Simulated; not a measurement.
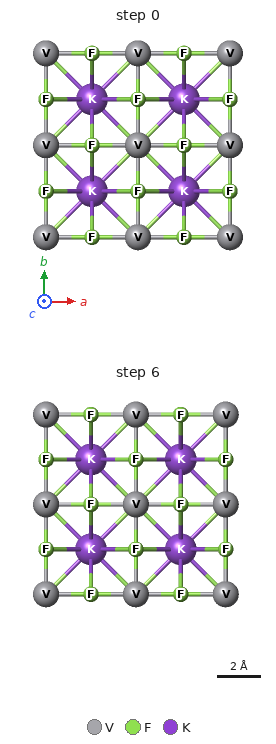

The structure of solid KVF₃ (a generated structure, set up in Pm-3m) before (top) and after (bottom) a relaxation, at one scale.

The picture is a ball-and-stick view of the cell of the calculation, repeated 2 × 2 × 1 with one cell outlined, seen along the c axis.

The start is a swapped structure (perovskite).

The calculation used DFT, PAW plane waves, PBE+U. (plane-wave cutoff 420 eV; k-point mesh 6 × 6 × 6; occupations fermi dirac; smearing width 0.1 eV; collinear spin; U = 5.17 eV on V d; cell and atoms relaxed; force threshold 0.03 eV/Å; at most 40 steps)

Q: Summarise the run.

A: The atoms keep their places relative to the cell (all moves are under 0.005 Å). The volume changes by −6.8 %, with a = b = c 4.343 → 4.243 Å (−2.3 %). Some distances before and after: F–K 3.071 → 3.000 Å, F–V 2.171 → 2.121 Å. The space group stays Pm-3m (No. 221). After 4 accepted moves (6 points after the start) the energy has fallen by 67.9 meV per cell of the calculation. All forces vanish by symmetry, so only the cell relaxes. The pressure goes from −3.68 to −0.01 GPa. At 2 points the geometry stayed and the basis and grid were re-selected for the new cell (energy shift of 9.8 meV per cell of the calculation at most each time).

Cost: the run behind this (5 atoms in its input) took 46 s of wall time on 2 threads of Intel Xeon Platinum 8259CL (Skylake/Cascade Lake), with a peak memory of 0.59 GiB. Launch command: `dft run input.yaml --threads 2 --pin off --max-ram 4096MiB --backend cpu --events-out ev --progress --plain --runs-dir out`. The host was shared, so the time is rough. The program was a development build.
